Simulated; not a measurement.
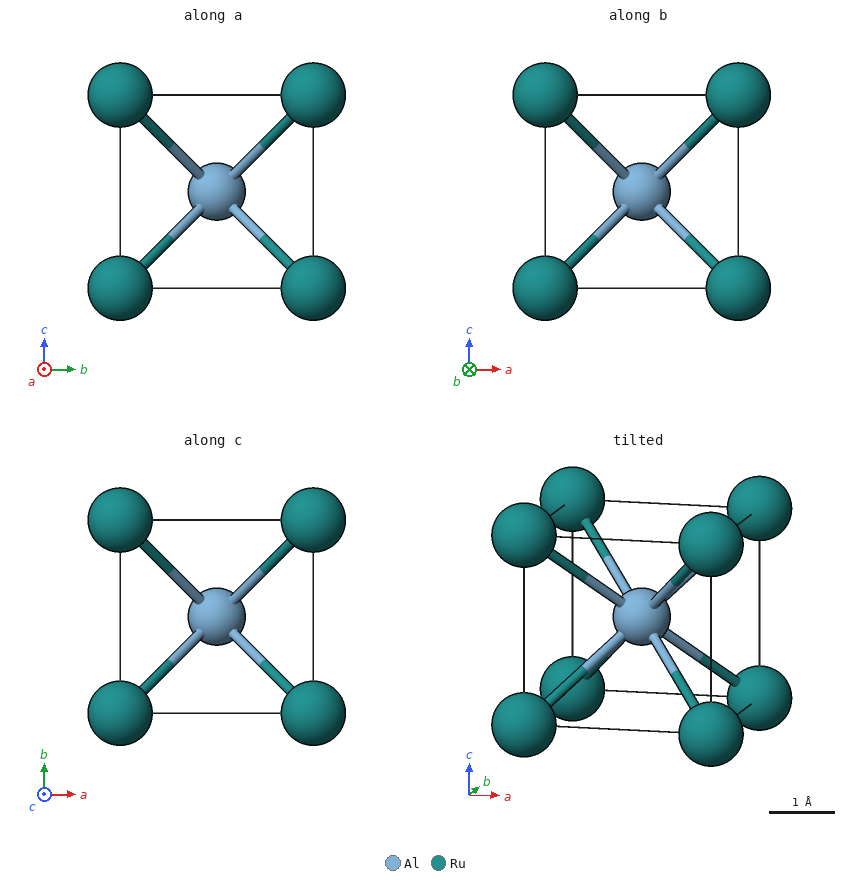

Ball-and-stick representation of a periodic structure, projected along the a axis, along the b axis, along the c axis and slightly off an axis. The conventional unit cell is drawn as a box.

Lattice parameters: a = 3.0037 Å, b = 3.0037 Å, c = 3.0037 Å, α = 90.000°, β = 90.000°, γ = 90.000°.

**Give the structure in the form of a CIF in P1 with every atom of the cell.**

```cif
data_structure
_symmetry_space_group_name_H-M 'P 1'
_symmetry_Int_Tables_number 1
_cell_length_a 3.0037
_cell_length_b 3.0037
_cell_length_c 3.0037
_cell_angle_alpha 90.000
_cell_angle_beta 90.000
_cell_angle_gamma 90.000
_cell_volume 27.10
loop_
_atom_site_label
_atom_site_type_symbol
_atom_site_fract_x
_atom_site_fract_y
_atom_site_fract_z
_atom_site_occupancy
Al1 Al 0.5000 0.5000 0.5000 1
Ru1 Ru 0.0000 0.0000 0.0000 1
```

Provenance: a structure type filled with these elements by a generator (whether the compound takes this form wasn't checked). Earlier steps of the study may have refined or changed the cell and positions. It went into a calculation with the program.

Timing: the PBE single point behind this (8 atoms in its input) took 8.6 s of wall time on one thread of Arm Neoverse V1, with a peak memory of 0.4 GiB. Launch command: `dft run input.yaml --threads 1 --pin off --max-ram 2048MiB --backend cpu --events-out ev --progress --plain --runs-dir out`. The host was shared, and the program was a development build.
